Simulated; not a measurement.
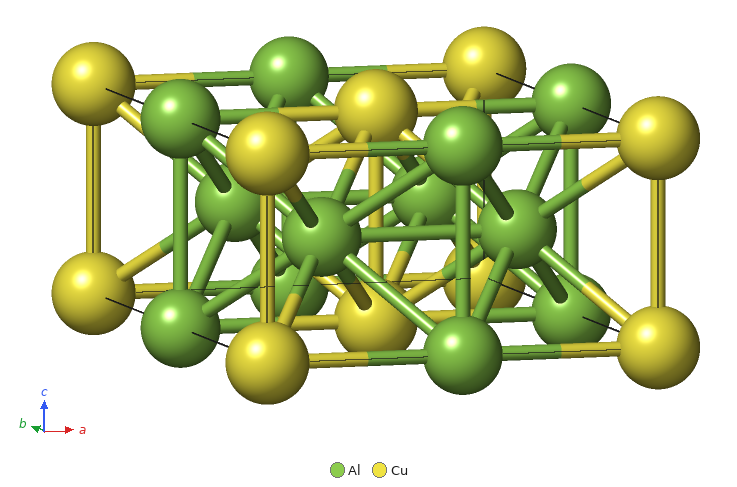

Ball-and-stick representation of a periodic structure, projected slightly off an axis. The edges of the conventional unit cell are marked. Cell: a = 5.49 Å, b = 7.79 Å, c = 2.83 Å, α = 90.00°, β = 90.00°, γ = 90.00°.

Its origin is a structure type filled with these elements by a generator (whether the compound takes this form wasn't checked). Earlier steps of the study may have refined or changed the cell and positions. It went into a calculation with the program.

Caption:

The stoichiometry is Al$_{3}$Cu. The space group is Cmmm (No. 65); the lattice is base-centred orthorhombic. It has 8 atoms to the cell (6 Al, 2 Cu). About every Cu there are ten Al and two Cu in a cuboctahedral arrangement (about 2.8 Å to Al, 2.8 Å to Cu). Al takes two kinds of site: 4f with eight Al and four Cu in a cuboctahedral arrangement (about 2.7 to 2.8 Å to Al, 2.8 Å to Cu); 2b with ten Al and two Cu in a cuboctahedral arrangement (about 2.8 Å to Al, 2.7 Å to Cu). The bonds build a three-dimensional framework.

Computational set-up: unnamed code, DFT PBEsol, scalar-relativistic, plane waves, PAW, E_cut = 420 eV, k-points about 0.14 Å⁻¹ apart, Gaussian smearing of 0.1 eV, no spin polarisation.

What is the electronic character?

A metal: bands cross the Fermi level.

What net charge does each kind of atom have (Bader)?

Al +0.20 to +0.28 e; Cu -0.77 e.

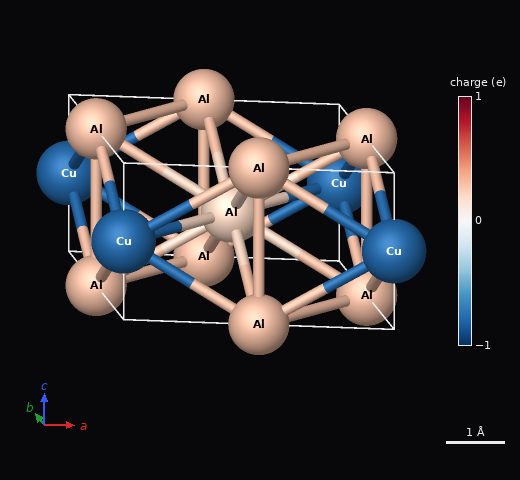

The atoms coloured by those charges. The run's cell of 4 atoms is drawn, so axes and origin can differ from the first picture.

Are forces and stress small enough to call this relaxed?

No. All forces vanish to within 0.01 eV/Å. The pressure is -2.7 GPa, so the cell would contract.

The PBEsol single point behind this (4 atoms in its input) needed 71 s of wall time on one thread of Arm Neoverse V2, with a peak memory of 0.67 GiB. The command was `dft run input.yaml --threads 1 --pin off --max-ram 3072MiB --backend cpu --events-out ev --progress --plain --runs-dir out`. The host was shared, and the program was a development build.
